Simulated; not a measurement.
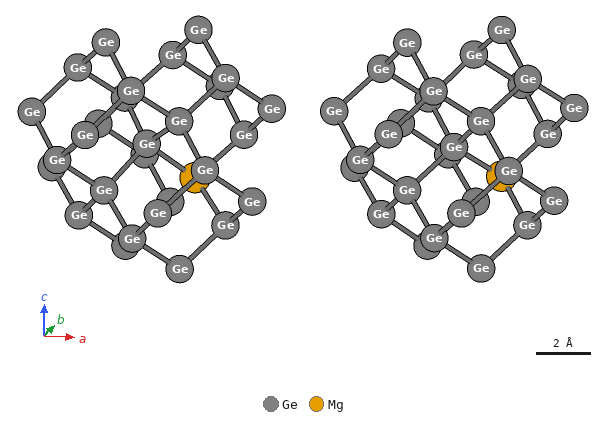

Two geometries of a defect cell of composition Ge₆₃Mg, drawn at one scale. One is the start of a relaxation, the other its converged end. Style: ball-and-stick. Shown: the atoms within 5.0 Å of the atom that moves most (axes of the cell of the calculation (origin shifted)), slightly off an axis.

Method: DFT, PBEsol, PAW, plane waves. (plane-wave cutoff 420 eV; k-point mesh 1 × 1 × 1; mesh shifted by (0.25, 0.25, 0.25); no spin polarisation; atoms relaxed in a fixed cell; force threshold 0.03 eV/Å; at most 80 steps)

> Which one is relaxed?

The left one is the relaxed one. The energy falls by 0.644 eV per cell of the calculation in 8 geometry steps. The largest force component goes from 0.94 to 0.009 eV/Å. The atom that moves furthest is a Ge atom (0.25 Å along [−1 −1 1]). Largest moves by element: Ge 0.25 Å, Mg 0.16 Å. The lattice vectors keep their values. Among the contacts that change: Ge–Mg 2.467 → 2.614 Å, Ge–Mg 2.404 → 2.514 Å, Ge–Ge 2.508 → 2.427 Å, Ge–Mg 2.447 → 2.528 Å. Among the angles between lasting bonds that change: Ge–Ge–Mg 110.9° → 102.4°, Ge–Ge–Ge 108.9° → 102.2°, Ge–Ge–Ge 108.4° → 114.5°. Cost: 15 s on 1 × NVIDIA GB300 Max-Q with 8 threads of Arm Neoverse-V2, peak memory 2.3 GiB.
